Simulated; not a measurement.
## Two runs on HfSi2

System: HfSi2 (6 atoms in the cell).
Method of run 1: DFT, r2SCAN, plane waves, PAW, no spin polarisation.

The structure was built on a prototype by a generator; it need not be a known phase. Text and figures count atoms from 1; the logs count them from 0 in places.

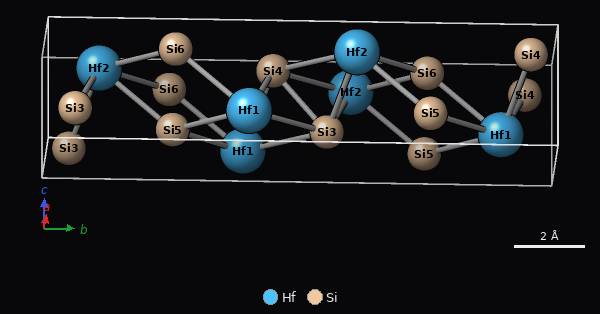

Figure 1. The input geometry (ball-and-stick view of the cell 2 times as large as that of the calculation, set on its symmetry axes, seen at an oblique angle; atoms are numbered from 1 in the order of the input).

## Input, run 1
```yaml
crystal:
  lattice:
    - [1.8239590714, -7.3167717515, 0.0]
    - [1.8239590714, 7.3167717515, 0.0]
    - [0.0, 0.0, 3.6491198103]
  atoms:
    - { symbol: Hf, position: [0.6058701008, 0.3941298992, 0.25] }
    - { symbol: Hf, position: [0.3941298992, 0.6058701008, 0.75] }
    - { symbol: Si, position: [0.9472158606, 0.0527841394, 0.25] }
    - { symbol: Si, position: [0.0527841394, 0.9472158606, 0.75] }
    - { symbol: Si, position: [0.2499565839, 0.7500434161, 0.25] }
    - { symbol: Si, position: [0.7500434161, 0.2499565839, 0.75] }
basis:
  ecutwfc: 500
  ecutrho_ratio: 4
kpoints:
  mp_grid: { grid: [8, 8, 8], shift: [0.5, 0.5, 0.5] }
hamiltonian:
  xc: r2scan
scf:
  occupations: { method: gaussian, width: 0.05 }
output:
  forces: true
  stress: true
  write_density: true
  write_potential: true
  elf: true
  volumetric_format: npy
```

Command:
```bash
dft run input.yaml --threads 8 --pin off --max-ram 15360MiB --backend cpu --events-out ev --progress --plain --runs-dir out
```

Hardware: 8 threads of Intel Xeon @ 2.50GHz (Skylake/Cascade Lake), 189 GiB of memory available, shared host.

## Output, shortened to warnings, some set-up lines, iterations and results (run 1)
```
Basis set: ecut = 500 eV, 2481 PW (Γ), FFT grids on a1+a2, a2, a3, exchange–correlation on 108×240×108 points (64 copies of the dense FFT grid, shifted against one another)
Symmetry: 8 space group operations
k-points: 80 of 512
Initial density: superposition of atomic densities (neutral atoms: chi_scale 0, normalization atom), corrected by the library's trained network
[...]
SCF iter   1: F=—  HF=-34025.698386 eV  |F-HF|=—  |Δ(HF+E_count)|=         —  Δρ=7.62e-3  dr2=1.07e-1  dr2_τ=7.24e-2  ethr=1.77e-3  ⟨swp⟩=6.6  Hψ=13122  notcnv=0  defer=6
SCF iter   2: F=—  HF=-34025.772703 eV  |F-HF|=—  |Δ(HF+E_count)|=   7.43e-2  Δρ=3.33e-3  dr2=1.27e-2  dr2_τ=2.91e-3  ethr=1.58e-4  ⟨swp⟩=2.9  Hψ=7245  notcnv=0  defer=162
SCF iter   3: F=—  HF=-34025.770306 eV  |F-HF|=—  |Δ(HF+E_count)|=   2.40e-3  Δρ=2.54e-3  dr2=8.19e-3  dr2_τ=7.28e-5  ethr=1.87e-5  ⟨swp⟩=2.0  Hψ=4252  notcnv=0  defer=162
SCF iter   4: F=—  HF=-34025.770929 eV  |F-HF|=—  |Δ(HF+E_count)|=   6.23e-4  Δρ=8.85e-4  dr2=1.15e-3  dr2_τ=4.63e-5  ethr=1.20e-5  ⟨swp⟩=2.0  Hψ=3593  notcnv=0  defer=162
SCF iter   5: F=—  HF=-34025.770940 eV  |F-HF|=—  |Δ(HF+E_count)|=   1.12e-5  Δρ=1.43e-4  dr2=5.34e-5  dr2_τ=2.42e-6  ethr=1.69e-6  ⟨swp⟩=2.0  Hψ=3758  notcnv=0  defer=162
SCF iter   6: F=—  HF=-34025.770942 eV  |F-HF|=—  |Δ(HF+E_count)|=   1.72e-6  Δρ=3.71e-5  dr2=4.11e-6  dr2_τ=8.33e-8  ethr=7.85e-8  ⟨swp⟩=3.0  Hψ=5448  notcnv=0  defer=162
SCF iter   7: F=—  HF=-34025.770942 eV  |F-HF|=—  |Δ(HF+E_count)|=   4.67e-7  Δρ=1.21e-5  dr2=3.06e-7  dr2_τ=3.68e-9  ethr=6.04e-9  ⟨swp⟩=2.0  Hψ=5843  notcnv=0  defer=162
SCF iter   8: F=-34025.770942 eV  HF=-34025.770942 eV  |F-HF|=8.95e-9  |Δ(HF+E_count)|=   4.82e-9  Δρ=3.36e-6  dr2=1.67e-8  dr2_τ=2.09e-9  ethr=1.47e-10  ⟨swp⟩=13.5  Hψ=24986 …
SCF 1 converged in 8 iterations: F = -34025.770942 eV  dr2 = 1.67e-8
SCF converged after 8 iterations
Free energy (F): -34025.770942 eV
Harris-Foulkes:  -34025.770942 eV  (|F-HF|=8.95e-9)
Internal energy: -34025.769191 eV  (E = F + TS)
E sigma→0 (E₀):  -34025.770066 eV
Entropy (-TS):   -0.001750 eV (-0.292 meV/atom)
Fermi energy:    15.699839 eV
--- Per-component energies (eV) ---
  E_band       = -45.377489
  E_kinetic    = 1019.180338
  E_local      = -13084.127172  (includes V_loc(G=0)·N_el)
  E_nonlocal   = -2399.174642
  E_hartree    = 6169.838938
  E_xc         = -777.661362
  E_vxc        = -793.651021  (∫ρ·V_xc dr)
  E_paw        = -15980.880339  (= ΣΔE_a)
  E_vpaw       = 2835.467357  (= ΣTr[D̂ρ^β])
  E_aug_tail   = 0.000015  (compensation charges beyond the density's cutoff)
  E_vtau       = 37.254546  (kinetic-family band-sum trace: ∫τ·v_τ [+ j·A + Jᵃ·Aᵃ] dr)
  E_ewald      = -8973.282279
  E_core_change = 0.337312  (= ΣΔE_core)
  E_smearing   = -0.001750  (= −TS)
  E_closure    = 0.000000  (closes the sum)
  Σ components = -34025.770942   (vs F -34025.770942, Δ=0.00e0)
--- Forces (eV/Å), atoms counted from 1 ---
  atom   1  Hf     0.00000000    -0.02180463     0.00000000
  atom   2  Hf     0.00000000     0.02180463     0.00000000
  atom   3  Si     0.00000000     0.03349714     0.00000000
  atom   4  Si     0.00000000    -0.03349714     0.00000000
  atom   5  Si     0.00000000     0.00716870     0.00000000
  atom   6  Si     0.00000000    -0.00716870     0.00000000
  max |Σ_I F_I| component: 0.00e0 eV/Å
--- Stress (GPa, compression-positive) ---
        0.343098       0.000000       0.000000
        0.000000      -0.658772       0.000000
        0.000000       0.000000      -0.733939
  P = ⅓ Tr σ = -0.3499 GPa (-3.499 kbar)
```

For run 2 the input was changed thus:
```diff
-  mp_grid: { grid: [8, 8, 8], shift: [0.5, 0.5, 0.5] }
+  mp_grid: { grid: [8, 8, 8] }
+  eigenvalues: true
+  eigenstates:
+    nscf_kmesh: { grid: [12, 12, 12] }
+    de_dk: true
+    e_range: [-2.5, 2.5]
```

How does run 2 compare with run 1?

The free energy of run 2 is 1.9 meV per atom higher, which measures how much it depends on this numerical setting. The largest force goes from 0.033 to 0.009 eV/Å. The SCF takes 11 iterations against 8. The irreducible k-points go from 80 to 105. On the same kind of shared host run 2 took about 2.5 times as long.

## Output, shortened to warnings, some set-up lines, iterations and results (run 2)
```
Basis set: ecut = 500 eV, 2481 PW (Γ), FFT grids on a1+a2, a2, a3, exchange–correlation on 108×240×108 points (64 copies of the dense FFT grid, shifted against one another)
Symmetry: 8 space group operations
k-points: 105 of 512
Initial density: superposition of atomic densities (neutral atoms: chi_scale 0, normalization atom), corrected by the library's trained network
[...]
SCF iter   1: F=—  HF=-34025.686239 eV  |F-HF|=—  |Δ(HF+E_count)|=         —  Δρ=7.56e-3  dr2=1.02e-1  dr2_τ=7.24e-2  ethr=1.77e-3  ⟨swp⟩=6.8  Hψ=17263  notcnv=0  defer=2
SCF iter   2: F=—  HF=-34025.760990 eV  |F-HF|=—  |Δ(HF+E_count)|=   7.48e-2  Δρ=3.32e-3  dr2=1.22e-2  dr2_τ=2.87e-3  ethr=1.51e-4  ⟨swp⟩=2.8  Hψ=9495  notcnv=0  defer=220
SCF iter   3: F=—  HF=-34025.758646 eV  |F-HF|=—  |Δ(HF+E_count)|=   2.34e-3  Δρ=2.54e-3  dr2=7.99e-3  dr2_τ=7.37e-5  ethr=1.80e-5  ⟨swp⟩=2.0  Hψ=5571  notcnv=0  defer=220
SCF iter   4: F=—  HF=-34025.759302 eV  |F-HF|=—  |Δ(HF+E_count)|=   6.56e-4  Δρ=8.51e-4  dr2=1.10e-3  dr2_τ=4.66e-5  ethr=1.17e-5  ⟨swp⟩=2.0  Hψ=4885  notcnv=0  defer=220
SCF iter   5: F=—  HF=-34025.759307 eV  |F-HF|=—  |Δ(HF+E_count)|=   4.15e-6  Δρ=1.38e-4  dr2=5.93e-5  dr2_τ=2.38e-6  ethr=1.62e-6  ⟨swp⟩=2.0  Hψ=4975  notcnv=0  defer=220
SCF iter   6: F=—  HF=-34025.759305 eV  |F-HF|=—  |Δ(HF+E_count)|=   1.57e-6  Δρ=3.99e-5  dr2=5.24e-6  dr2_τ=1.12e-7  ethr=8.72e-8  ⟨swp⟩=3.0  Hψ=7310  notcnv=0  defer=220
SCF iter   7: F=—  HF=-34025.759303 eV  |F-HF|=—  |Δ(HF+E_count)|=   2.31e-6  Δρ=1.32e-5  dr2=3.78e-7  dr2_τ=5.59e-9  ethr=7.71e-9  ⟨swp⟩=2.0  Hψ=7556  notcnv=0  defer=220
SCF iter   8: F=—  HF=-34025.759303 eV  |F-HF|=—  |Δ(HF+E_count)|=  3.78e-10  Δρ=3.65e-6  dr2=1.96e-8  dr2_τ=2.50e-9  ethr=5.56e-10  ⟨swp⟩=2.0  Hψ=7664  notcnv=0  defer=220
SCF iter   9: F=—  HF=-34025.759303 eV  |F-HF|=—  |Δ(HF+E_count)|=   1.12e-9  Δρ=7.88e-7  dr2=6.46e-10  dr2_τ=2.33e-11  ethr=2.88e-11  ⟨swp⟩=2.0  Hψ=7041  notcnv=0  defer=220
SCF iter  10: F=—  HF=-34025.759303 eV  |F-HF|=—  |Δ(HF+E_count)|=  4.00e-10  Δρ=2.10e-7  dr2=5.54e-11  dr2_τ=1.81e-12  ethr=1.00e-12  ⟨swp⟩=2.1  Hψ=7262  notcnv=0  defer=220
SCF iter  11: F=-34025.759303 eV  HF=-34025.759303 eV  |F-HF|=0.00e0  |Δ(HF+E_count)|=  3.64e-11  Δρ=4.73e-8  dr2=2.31e-12  dr2_τ=4.44e-14  ethr=1.00e-12  ⟨swp⟩=11.0  …
SCF 1 converged in 11 iterations: F = -34025.759303 eV  dr2 = 2.31e-12
NSCF: frozen V_eff on 301 k-points
SCF converged after 11 iterations
Free energy (F): -34025.759303 eV
Harris-Foulkes:  -34025.759303 eV  (|F-HF|=0.00e0)
Internal energy: -34025.757927 eV  (E = F + TS)
E sigma→0 (E₀):  -34025.758615 eV
Entropy (-TS):   -0.001375 eV (-0.229 meV/atom)
Fermi energy:    15.719397 eV
--- Per-component energies (eV) ---
  E_band       = -45.537725
  E_kinetic    = 1019.143731
  E_local      = -13083.952526  (includes V_loc(G=0)·N_el)
  E_nonlocal   = -2399.117124
  E_hartree    = 6169.662819
  E_xc         = -777.672464
  E_vxc        = -793.663933  (∫ρ·V_xc dr)
  E_paw        = -15980.877412  (= ΣΔE_a)
  E_vpaw       = 2835.470817  (= ΣTr[D̂ρ^β])
  E_aug_tail   = 0.000015  (compensation charges beyond the density's cutoff)
  E_vtau       = 37.255613  (kinetic-family band-sum trace: ∫τ·v_τ [+ j·A + Jᵃ·Aᵃ] dr)
  E_ewald      = -8973.282279
  E_core_change = 0.337312  (= ΣΔE_core)
  E_smearing   = -0.001375  (= −TS)
  E_closure    = 0.000000  (closes the sum)
  Σ components = -34025.759303   (vs F -34025.759303, Δ=0.00e0)
--- Forces (eV/Å), atoms counted from 1 ---
  atom   1  Hf     0.00000000    -0.00922920     0.00000000
  atom   2  Hf     0.00000000     0.00922920     0.00000000
  atom   3  Si     0.00000000    -0.00151299     0.00000000
  atom   4  Si     0.00000000     0.00151299     0.00000000
  atom   5  Si     0.00000000     0.00377091     0.00000000
  atom   6  Si     0.00000000    -0.00377091     0.00000000
  max |Σ_I F_I| component: 0.00e0 eV/Å
--- Stress (GPa, compression-positive) ---
       -0.274256       0.000000       0.000000
        0.000000      -0.301587       0.000000
        0.000000       0.000000      -0.214946
  P = ⅓ Tr σ = -0.2636 GPa (-2.636 kbar)
--- Fermi surface from the table of eigenstates, both spin states counted (twice the sheets' area in a run without spin) ---
  How far the three rows differ hints at the mesh's error and does not bound it.
  reading                E - E_F (eV)   area (Å⁻²)  resistivity times mean free path along x, y, z (Ω·m²), under one mean free path over the surface
  by tetrahedra                0.0234       12.453  2.3581e-15  4.0115e-15  1.8225e-15
  by the states' slopes  not read: the table lacks a row of a band that the level cuts (widen output.eigenstates.e_range, raise output.eigenstates.top_band)
  on every second point        0.0338        8.636  3.6960e-15  3.8830e-15  3.1313e-15
```

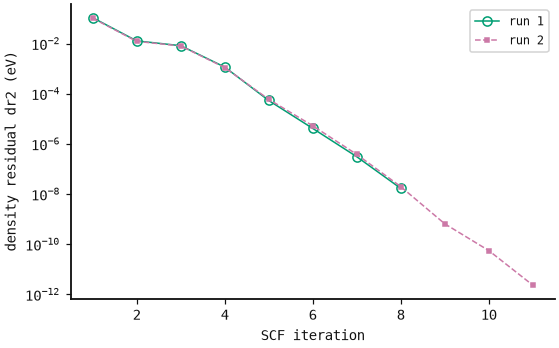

Figure 2. Convergence of the two runs: density residual dr2 against the SCF iteration. Run 1 takes 8 iterations in all, and run 2 takes 11.

## The two runs side by side

| quantity | run 1 | run 2 |
| --- | --- | --- |
| outcome | converged | converged |
| free energy per atom (eV) | −5670.9618 | −5670.9599 |
| pressure (GPa) | −0.35 | −0.26 |
| largest force (eV/Å) | 0.033 | 0.009 |
| SCF iterations | 8 | 11 |
| irreducible k-points | 80 | 105 |
| plane waves at Γ | 2481 | 2481 |
| gap on the mesh (eV) | – | 0.00 |
| wall time (shared host) | 17 s | 42 s |

For both runs: Spin–orbit coupling is left out, which matters for Hf.
